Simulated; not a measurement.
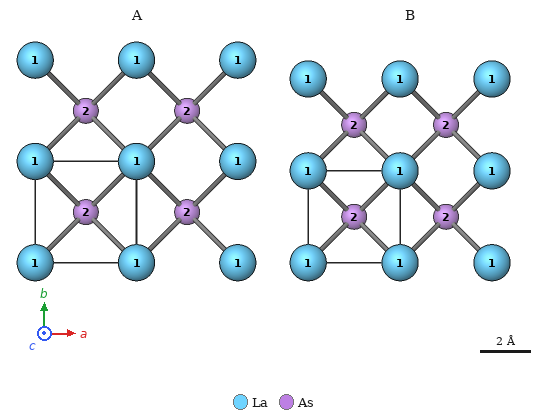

Two geometries of solid LaAs (built on the CsCl type), drawn at one scale. One is the start of a relaxation, the other its converged end. A ball-and-stick model of the cell of the calculation, repeated 2 × 2 × 1 with one cell outlined, seen along the c axis.

Computed with an electronic-structure code, DFT, PBE, plane waves, PAW. Settings: plane-wave cutoff 420 eV; k-point mesh 6 × 6 × 6; occupations fermi dirac; smearing width 0.02 eV; no spin polarisation; cell and atoms relaxed; force threshold 0.005 eV/Å.

Q: Which one is relaxed?

A: Structure B is the relaxed one. The atoms keep their places relative to the cell (all moves are under 0.005 Å). The drawn cell changes as follows: a = b = c 4.127 → 3.744 Å (−9.3 %); the volume changes by −25.3 %. Among the contacts that change: La1–As2 3.574 → 3.242 Å. The space group stays Pm-3m (No. 221). Over 4 accepted moves (5 points after the start) the energy falls by 0.757 eV per cell of the calculation. All forces vanish by symmetry, so only the cell relaxes. The pressure goes from −10.61 to −0.01 GPa. At 1 point the geometry stayed and the basis and grid were re-selected for the new cell (energy shift of 0.8 meV per cell of the calculation at most each time). The run took roughly 26 core-seconds on a shared host.
